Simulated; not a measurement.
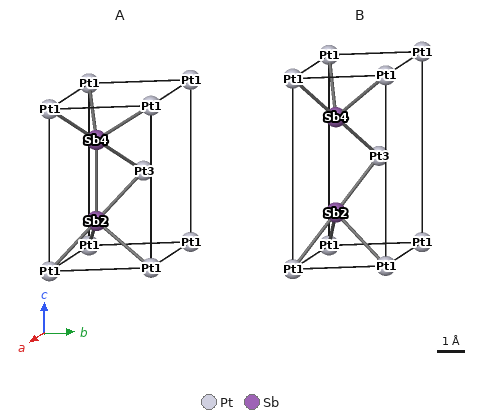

Two geometries of solid SbPt (a generated structure, set up in P6_3/mmc), drawn at one scale. One is the start of a relaxation, the other its converged end. The picture is a ball-and-stick view of the cell of the calculation, seen slightly off an axis.

These are results of DFT PBEsol, scalar-relativistic, plane waves, PAW, not measurements. Settings: plane-wave cutoff 420 eV; k-point mesh 12 × 12 × 6; occupations gaussian; smearing width 0.1 eV; no spin polarisation; cell and atoms relaxed; force threshold 0.01 eV/Å; at most 45 steps.

**Which one is relaxed?**

Structure B is the relaxed one. Case: stacking AB. The atoms keep their places relative to the cell (all moves are under 0.005 Å). The volume changes by −1.2 %, with a = b 3.858 → 3.537 Å (−8.3 %), c 6.352 → 7.469 Å (+17.6 %). Some distances before and after: Sb2–Sb4 3.176 → 3.734 Å, Pt1–Sb2 2.735 → 2.767 Å. Among the angles between lasting bonds that change: Sb2–Pt1–Sb4 71.0° → 84.9°, Pt1–Sb4–Pt1 89.7° → 79.5°, Sb2–Pt1–Sb2 89.7° → 79.5°. The space group stays P6_3/mmc (No. 194). Over 8 accepted moves (11 points after the start) the energy falls by 0.230 eV per cell of the calculation. All forces vanish by symmetry, so only the cell relaxes. The pressure goes from 4.12 to −0.02 GPa. The line search rejected the trial step at point 5 of the run, counted from 0. The SCF was repeated twice at an unchanged geometry on a basis and grid sized afresh for the cell, which shifted the energy by 12.7 meV per cell of the calculation at most. The run took 2.8 min on 1 thread of Arm Neoverse V1 (shared host), peak memory 0.48 GiB.
